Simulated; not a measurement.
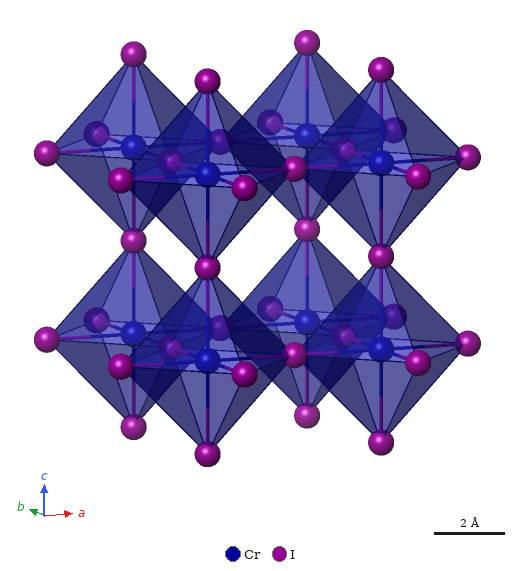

Reference structure: solid CrI₃ (built on the ReO3 type). The picture is a polyhedral view of the cell of the calculation, seen slightly off an axis.

All numbers below come from DFT PBEsol, scalar-relativistic, plane waves, PAW. (plane-wave cutoff 420 eV; k-point mesh 6 × 6 × 6; occupations gaussian; smearing width 0.05 eV; collinear spin)

Change: The cell is strained by +3.0 % along a and none across it (volume +3.0 %), the atoms keeping their fractional coordinates. No relaxation follows.

What is the effect?

Answer. The energy rises by 5.9 meV per atom. Pressure: 0.0 GPa before, −0.8 GPa after. The principal stresses (compression positive) are −1.5 GPa along a and −0.4 GPa across it. All forces vanish by symmetry. The absolute magnetisation per cell goes from 3.82 to 3.88 μB (net moment 3.24 and 3.23 μB). Near-neighbour distances before and after: Cr–I 2.717 → 2.717 to 2.799 Å. The space group (tolerance 0.01 Å) goes from Pm-3m (No. 221) to P4/mmm (No. 123).

Drawn alike, the variant:

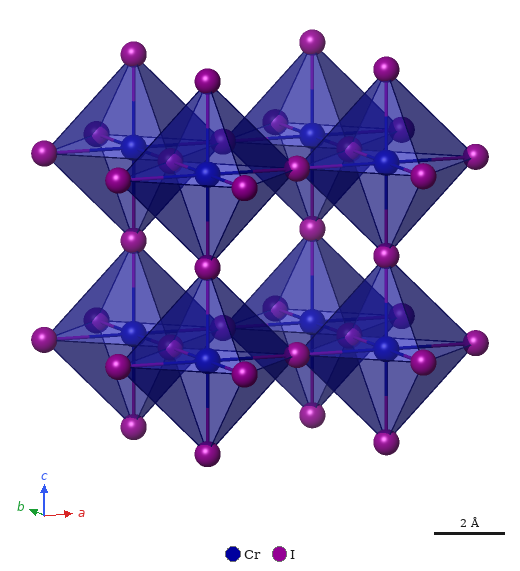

Time and hardware: of two timed runs behind this (PBEsol single point; inputs of 4 atoms), the shorter took 14 s of wall time and the longer 28 s, on 4 threads (processor not recorded). The program was a development build.
